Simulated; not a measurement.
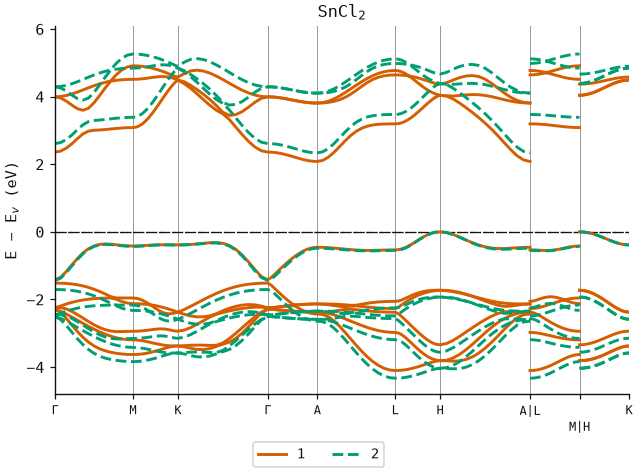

Band structures of SnCl2, space group P-3m1, 3 atoms in the cell, by two methods on the same cell. Each is counted from its own valence-band top.

Question: Which curve is which? The methods: PBE+D3(BJ), r2SCAN.

Answer: 1 is PBE+D3(BJ); 2 is r2SCAN. PBE+D3(BJ) gives a gap of 2.08 eV along the path and r2SCAN gives a gap of 2.34 eV along the path.

Settings. PBE+D3(BJ): DFT PBE+D3(BJ), scalar-relativistic, plane waves, PAW, no spin polarisation, 9×9×6 k mesh, 420 eV cutoff. r2SCAN: DFT r2SCAN, scalar-relativistic, plane waves, PAW, no spin polarisation, 9×9×6 k mesh, 500 eV cutoff.

The structure is an invented one, so it need not be a known or stable phase.

Of two timed runs behind this (inputs of 3 atoms), the shorter took 46 s of wall time and the longer 79 s, on one thread of Intel Xeon Platinum 8259CL (Skylake/Cascade Lake). The hosts were shared, and the program was a development build.
